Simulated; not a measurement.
Density-of-states calculation of Ge$_{8}$Se$_{13}$ (part 2 of 2)

Ge$_{8}$Se$_{13}$ (P1, 21 atoms in the cell); DFT PBE, scalar-relativistic, plane waves, PAW, no spin polarisation; cutoff 420 eV, 4×4×4 k-mesh, Gaussian smearing of 0.02 eV. The structure was built on a prototype by a generator; it need not be a known phase. It belongs to a series of runs on one base structure; here: 3 of 16 Se atoms taken out at random, relaxed.

Geometry of the input (Å; fractional positions):
```
6.2054  -5.5685  0.2402
-6.2051  -5.5682  0.2401
-0.0001  0.3820  -9.0703
Ge 0.9771  0.4647  0.9753
Ge 0.4777  0.4787  0.4864
Ge 0.5058  0.0111  0.0128
Ge 0.9695  0.9624  0.4614
Ge 0.2888  0.2819  0.2872
Ge 0.7869  0.2744  0.7732
Ge 0.7725  0.7738  0.2622
Ge 0.2405  0.7453  0.7357
Se 0.2404  0.0108  0.3742
Se 0.7477  0.0145  0.8806
Se 0.7339  0.5174  0.3742
Se 0.2370  0.5034  0.8681
Se 0.9946  0.2219  0.6044
Se 0.5331  0.2638  0.1511
Se 0.4777  0.7457  0.5986
Se 0.9767  0.7348  0.0871
Se 0.2543  0.9968  0.8743
Se 0.0291  0.2573  0.1445
Se 0.5169  0.2740  0.6608
Se 0.5053  0.7745  0.1506
Se 0.9881  0.7176  0.5967
```

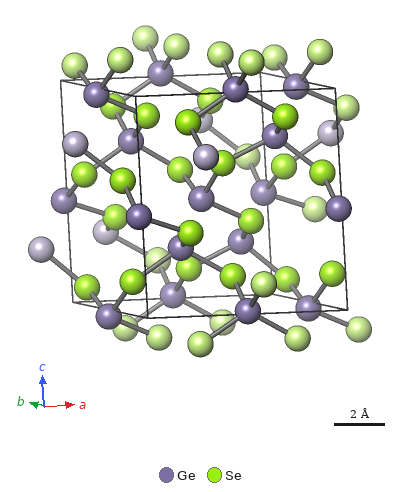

*The structure (ball-and-stick view of the cell of the calculation, seen at an oblique angle; neighbours outside the cell are drawn fainter).*

### What the program printed, continued
```
  k-point 1: bands = ["-42.2145", "-42.2093", "-42.2074", "-42.2070", "-42.2043", "-42.2039", "-42.1729", "-42.1724", "-42.1642", "-42.1638", "-42.1581", "-42.1573", "-42.1543", "-42.1541", "-42.1537", "-42.1534", "-42.1421", "-42.1404", "-42.1400", "-42.1398", "-42.1342", "-42.1338", "-42.1062", "-42.0971", "-42.0961", "-42.0908", "-42.0899", "-42.0552", "-42.0550", "-42.0422", "-42.0322", "-42.0317", "-42.0250", "-42.0215", "-42.0214", "-42.0212", "-42.0059", "-42.0055", "-41.9973", "-41.9968",
      "-41.9906", "-41.9760", "-41.9733", "-41.9731", "-41.9716", "-41.9714", "-41.9593", "-41.9588", "-41.9587", "-41.9578", "-41.9462", "-41.9443", "-41.9442", "-41.9431", "-41.9347", "-41.9342", "-41.9298", "-41.9295", "-41.9108", "-41.9033", "-41.9029", "-41.8990", "-41.8980", "-41.8726", "-41.8717", "-19.6786", "-19.6752", "-19.6737", "-19.6730", "-19.6709", "-19.6685", "-19.6669", "-19.6638", "-19.6555", "-19.6531", "-19.6503", "-19.6477", "-19.6454", "-19.6425", "-19.6408",
      "-19.6370", "-19.6357", "-19.6354", "-19.6336", "-19.6330", "-19.6305", "-19.6286", "-19.6271", "-19.6256", "-19.6244", "-19.6238", "-19.6225", "-19.6179", "-19.6077", "-19.6067", "-19.6040", "-19.5999", "-19.5991", "-19.5893", "-19.5880", "-19.5803", "-19.5689", "-19.5561", "-19.5554", "-19.5366", "-8.8407", "-8.3840", "-8.0511", "-7.9946", "-7.8497", "-7.7140", "-7.5855", "-7.3482", "-7.2184", "-7.2009", "-7.1231", "-7.0838", "-6.8625", "-3.6797", "-3.6168",
      "-3.4565", "-2.8155", "-2.3342", "-1.5983", "-1.5522", "-1.5349", "0.5584", "0.8584", "0.9694", "1.0460", "1.3572", "1.4041", "1.4783", "1.7468", "2.1109", "2.1550", "2.2208", "2.3139", "2.4040", "2.5032", "2.7464", "2.8063", "2.9147", "2.9971", "3.0829", "3.1891", "3.2961", "3.4694", "3.5478", "3.8341", "4.1558", "4.1785", "4.2840", "4.3106", "4.3423", "4.4664", "4.5721", "4.7661", "4.8268", "5.0347",
      "5.7546", "6.0444", "6.4903", "6.8538", "7.1293", "7.3074", "7.4858", "7.5593", "7.8114", "8.0184"]
  k-point 2: bands = ["-42.2145", "-42.2093", "-42.2074", "-42.2070", "-42.2043", "-42.2039", "-42.1729", "-42.1724", "-42.1642", "-42.1638", "-42.1581", "-42.1573", "-42.1543", "-42.1541", "-42.1537", "-42.1534", "-42.1421", "-42.1404", "-42.1400", "-42.1398", "-42.1342", "-42.1338", "-42.1062", "-42.0971", "-42.0961", "-42.0908", "-42.0899", "-42.0552", "-42.0550", "-42.0422", "-42.0322", "-42.0317", "-42.0250", "-42.0215", "-42.0214", "-42.0212", "-42.0059", "-42.0055", "-41.9973", "-41.9968",
      "-41.9906", "-41.9760", "-41.9733", "-41.9731", "-41.9716", "-41.9714", "-41.9593", "-41.9588", "-41.9587", "-41.9578", "-41.9462", "-41.9443", "-41.9442", "-41.9431", "-41.9347", "-41.9342", "-41.9298", "-41.9295", "-41.9108", "-41.9033", "-41.9029", "-41.8990", "-41.8980", "-41.8726", "-41.8717", "-19.6787", "-19.6752", "-19.6736", "-19.6727", "-19.6713", "-19.6682", "-19.6671", "-19.6638", "-19.6551", "-19.6536", "-19.6502", "-19.6478", "-19.6453", "-19.6425", "-19.6408",
      "-19.6370", "-19.6361", "-19.6346", "-19.6343", "-19.6327", "-19.6300", "-19.6289", "-19.6271", "-19.6256", "-19.6245", "-19.6238", "-19.6225", "-19.6179", "-19.6077", "-19.6067", "-19.6039", "-19.5999", "-19.5991", "-19.5893", "-19.5879", "-19.5803", "-19.5689", "-19.5561", "-19.5554", "-19.5366", "-8.6944", "-8.6272", "-8.0573", "-7.9465", "-7.8874", "-7.7150", "-7.4106", "-7.2926", "-7.1975", "-7.1567", "-7.1229", "-7.0875", "-7.0721", "-3.6665", "-3.5935",
      "-3.5265", "-2.6947", "-2.3649", "-1.5992", "-1.5812", "-1.5415", "0.7478", "0.7763", "0.8520", "0.9699", "1.1173", "1.5592", "1.8139", "1.8216", "1.9751", "2.0605", "2.0725", "2.3588", "2.4957", "2.5930", "2.7040", "2.7693", "2.8537", "2.9847", "3.0410", "3.2329", "3.3025", "3.5625", "3.5762", "3.7476", "4.0513", "4.0889", "4.2731", "4.3141", "4.3753", "4.4288", "4.5824", "4.7502", "4.9127", "5.0561",
      "5.8847", "6.0746", "6.1831", "6.8957", "7.2818", "7.3838", "7.5272", "7.7896", "7.8942", "8.1150"]
  k-point 35: bands = ["-42.2145", "-42.2093", "-42.2074", "-42.2070", "-42.2043", "-42.2039", "-42.1729", "-42.1724", "-42.1642", "-42.1638", "-42.1581", "-42.1573", "-42.1543", "-42.1541", "-42.1537", "-42.1534", "-42.1421", "-42.1404", "-42.1400", "-42.1398", "-42.1342", "-42.1338", "-42.1062", "-42.0971", "-42.0961", "-42.0908", "-42.0899", "-42.0552", "-42.0550", "-42.0422", "-42.0322", "-42.0317", "-42.0250", "-42.0215", "-42.0214", "-42.0212", "-42.0059", "-42.0055", "-41.9973", "-41.9968",
      "-41.9906", "-41.9760", "-41.9733", "-41.9731", "-41.9716", "-41.9714", "-41.9593", "-41.9588", "-41.9587", "-41.9578", "-41.9462", "-41.9443", "-41.9442", "-41.9431", "-41.9347", "-41.9342", "-41.9298", "-41.9295", "-41.9108", "-41.9033", "-41.9029", "-41.8990", "-41.8980", "-41.8726", "-41.8717", "-19.6784", "-19.6755", "-19.6739", "-19.6719", "-19.6719", "-19.6687", "-19.6665", "-19.6638", "-19.6550", "-19.6537", "-19.6503", "-19.6477", "-19.6455", "-19.6425", "-19.6407",
      "-19.6368", "-19.6358", "-19.6354", "-19.6344", "-19.6321", "-19.6301", "-19.6292", "-19.6271", "-19.6256", "-19.6242", "-19.6238", "-19.6225", "-19.6177", "-19.6078", "-19.6068", "-19.6040", "-19.5999", "-19.5992", "-19.5893", "-19.5879", "-19.5802", "-19.5689", "-19.5561", "-19.5554", "-19.5366", "-8.5524", "-8.4313", "-8.3587", "-8.1111", "-7.8371", "-7.6883", "-7.6733", "-7.3863", "-7.1583", "-7.1029", "-7.0423", "-7.0095", "-6.9095", "-4.2099", "-3.1001",
      "-2.7908", "-2.7801", "-2.4407", "-2.4322", "-1.8003", "-0.5653", "0.5461", "0.6009", "0.9626", "0.9883", "1.1227", "1.2141", "1.8382", "1.8740", "2.0393", "2.2719", "2.3192", "2.3272", "2.4229", "2.5230", "2.6818", "2.6906", "2.7679", "2.8861", "2.8986", "3.0521", "3.3246", "3.3495", "3.6086", "3.6092", "3.9840", "4.0273", "4.0871", "4.1530", "4.3004", "4.3316", "4.6445", "4.7776", "4.7841", "4.8982",
      "5.9960", "6.1108", "6.3028", "7.1949", "7.5126", "7.8786", "8.0585", "8.0617", "8.1169", "8.1526"]
--- Löwdin populations: 21 sites ---
  site symbol       q [e]
     0     Ge     13.6880
     1     Ge     13.6880
     2     Ge     13.5811
     3     Ge     13.6958
     4     Ge     13.6956
     5     Ge     13.6886
     6     Ge     13.6876
     7     Ge     13.5816
     8     Se     16.1164
     9     Se     16.1342
    10     Se     16.0860
    11     Se     16.1341
    12     Se     16.1470
    13     Se     16.1682
    14     Se     16.1335
    15     Se     16.1325
    16     Se     16.1194
    17     Se     16.1472
    18     Se     16.1325
    19     Se     16.1335
    20     Se     16.1682
  spilling = 0.002941 (of n_electrons = 320.000000)
```

### File populations.tsv
```
# site	symbol	l	j	q
# orbitals = lowdin
# n_electrons = 320.000000
# spilling = 0.002941
0	Ge	0_4S	-	1.449366
0	Ge	1_4P	-	2.240302
0	Ge	2_3D	-	9.998309
1	Ge	0_4S	-	1.444264
1	Ge	1_4P	-	2.245495
1	Ge	2_3D	-	9.998255
2	Ge	0_4S	-	1.345550
2	Ge	1_4P	-	2.237480
2	Ge	2_3D	-	9.998099
3	Ge	0_4S	-	1.474469
3	Ge	1_4P	-	2.222935
3	Ge	2_3D	-	9.998427
4	Ge	0_4S	-	1.474172
4	Ge	1_4P	-	2.222960
4	Ge	2_3D	-	9.998426
5	Ge	0_4S	-	1.450126
5	Ge	1_4P	-	2.240161
5	Ge	2_3D	-	9.998311
6	Ge	0_4S	-	1.444062
6	Ge	1_4P	-	2.245309
6	Ge	2_3D	-	9.998254
7	Ge	0_4S	-	1.346128
7	Ge	1_4P	-	2.237338
7	Ge	2_3D	-	9.998102
8	Se	0_4S	-	1.832203
8	Se	1_4P	-	4.284356
8	Se	2_3D	-	9.999827
9	Se	0_4S	-	1.827416
9	Se	1_4P	-	4.307015
9	Se	2_3D	-	9.999806
10	Se	0_4S	-	1.824799
10	Se	1_4P	-	4.261404
10	Se	2_3D	-	9.999829
11	Se	0_4S	-	1.827520
11	Se	1_4P	-	4.306753
11	Se	2_3D	-	9.999806
12	Se	0_4S	-	1.830275
12	Se	1_4P	-	4.316848
12	Se	2_3D	-	9.999830
13	Se	0_4S	-	1.828737
13	Se	1_4P	-	4.339613
13	Se	2_3D	-	9.999816
14	Se	0_4S	-	1.816817
14	Se	1_4P	-	4.316838
14	Se	2_3D	-	9.999806
15	Se	0_4S	-	1.826253
15	Se	1_4P	-	4.306433
15	Se	2_3D	-	9.999821
16	Se	0_4S	-	1.817998
16	Se	1_4P	-	4.301578
16	Se	2_3D	-	9.999786
17	Se	0_4S	-	1.830026
17	Se	1_4P	-	4.317352
17	Se	2_3D	-	9.999829
18	Se	0_4S	-	1.826355
18	Se	1_4P	-	4.306320
18	Se	2_3D	-	9.999821
19	Se	0_4S	-	1.816799
19	Se	1_4P	-	4.316867
19	Se	2_3D	-	9.999806
20	Se	0_4S	-	1.829065
20	Se	1_4P	-	4.339299
20	Se	2_3D	-	9.999818
```

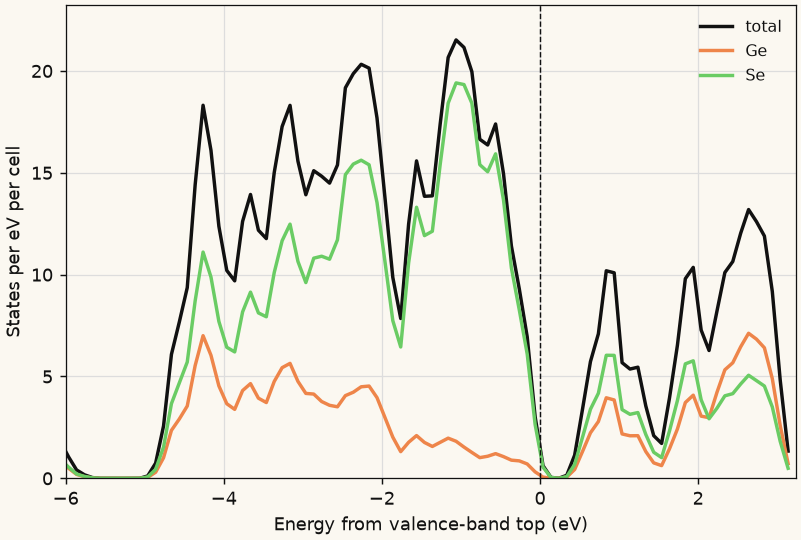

*Density of states (projected on Löwdin-orthogonalised atomic shells), with energies from the valence-band top.*

There is a gap of 0.48 eV on the k-point mesh.

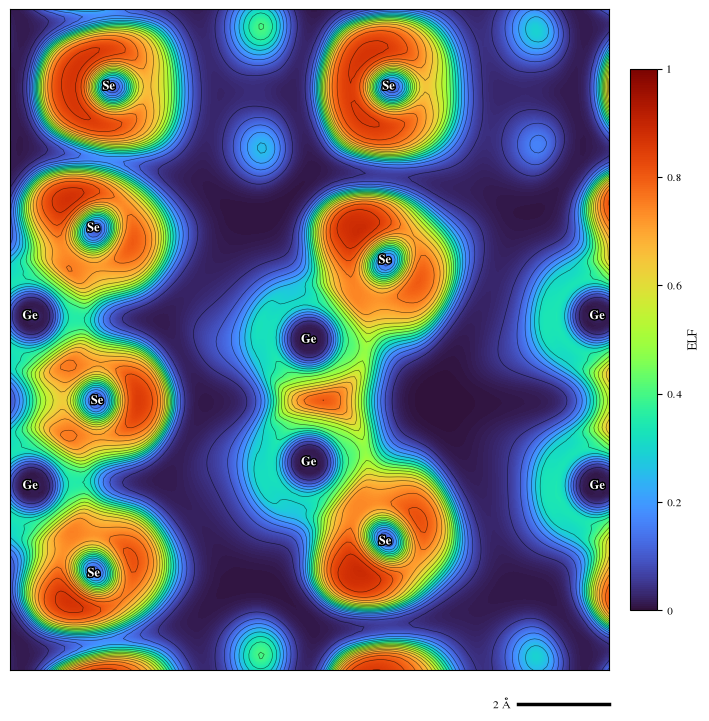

*ELF on the (101̄) plane of the conventional cell.*

The section cuts through Ge and Se sites. Ge–Se (2.37 Å): the ELF is about 0.75 at the midpoint. Ge–Se (2.42 Å): the ELF is about 0.70 at the midpoint. In a PAW calculation such maps are meaningful between the atoms, not at the nuclei.

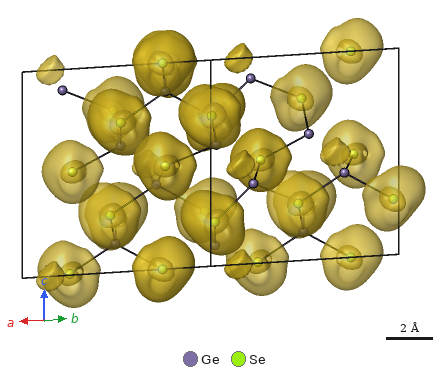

*Isosurface of the electron localisation function at 0.65 (yellow), seen along [110]. Only the valence region is drawn (cores and ρ < 0.01 e/Å³ removed). Sticks mark near contacts. The outline is the cell set on symmetry axes.*

Profiles from the grid: Ge–Se (2.37 Å): the ELF is about 0.75 at the midpoint. Ge–Se (2.42 Å): the ELF is about 0.70 at the midpoint.

Timing: a run of the PBE single point behind this (21 atoms in its input) took 4.3 min on 4 threads of Arm Neoverse V1, with a peak memory of 4 GiB. Launch command: `dft run input.yaml --threads 4 --pin off --max-ram 9216MiB --backend cpu --events-out ev --progress --plain --runs-dir out`. The host was shared, and the program was a development build.
